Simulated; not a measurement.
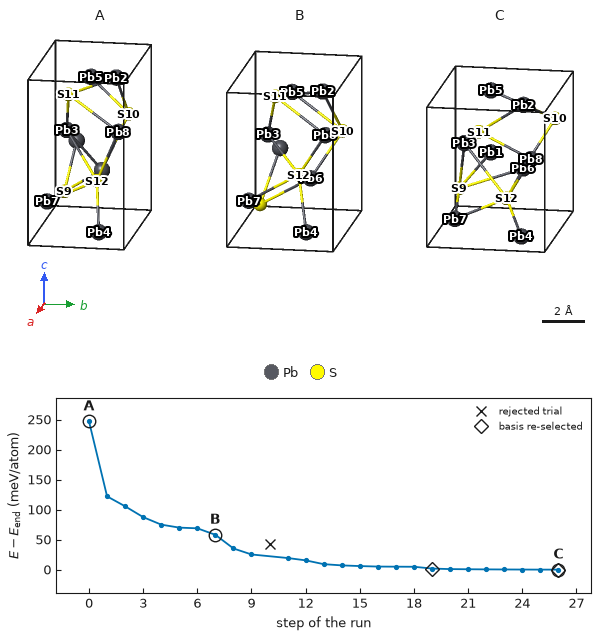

Frames of a relaxation of a crystal of Pb2S (a generated structure, set up in P2_12_12_1), marked on the history of the run. A ball-and-stick model of the cell of the calculation, seen slightly off an axis.

The start is a swapped structure.

All numbers below come from DFT, PAW plane waves, LDA. Settings: plane-wave cutoff 420 eV; k-point mesh 4 × 6 × 3; occupations gaussian; smearing width 0.0315 eV; no spin polarisation; cell and atoms relaxed; force threshold 0.03 eV/Å; at most 40 steps.

**What happens along the run?**

The largest moves relative to the cell, 0.87 Å, are those of S9, S10, S11 and S12. S9 goes along [2 −1 2]. By element the largest moves are S 0.87 Å, Pb 0.69 Å. The drawn cell changes as follows: a 7.554 → 7.846 Å (+3.9 %), b 4.659 → 5.720 Å (+22.8 %), c 8.194 → 6.915 Å (−15.6 %); the volume changes by +7.6 %. Near-neighbour distances that change, for instance: Pb1–S11 4.370 → 3.148 Å, Pb5–S10 2.741 → 3.378 Å, Pb5–S10 (another image) 3.211 → 2.833 Å, Pb1–Pb8 2.930 → 3.307 Å. Among the angles between lasting bonds that change: Pb1–S9–Pb5 123.3° → 81.8°, S10–Pb6–S12 96.7° → 126.7°, Pb1–S9–Pb7 119.2° → 148.7°. The space group stays P2_12_12_1 (No. 19). Over 23 accepted moves (26 points after the start) the energy falls by 247 meV per atom. Largest force component: 1.1 eV/Å at the start, 0.022 eV/Å at the end. The pressure goes from 8.55 to 0.02 GPa. The line search rejected the trial step at point 10 of the run, counted from 0. At 2 points the geometry stayed and the basis and grid were re-selected for the new cell (energy shift of 3.0 meV per atom at most each time). The run took of the order of 30 core-minutes on a shared host. Energy changes below include the shifts from bases selected anew. From step 0 to 7: S atoms move most (0.60 Å), volume +7.5 %, energy −189 meV per atom. From step 7 to 26: S atoms move most (1.05 Å), energy −58.0 meV per atom.
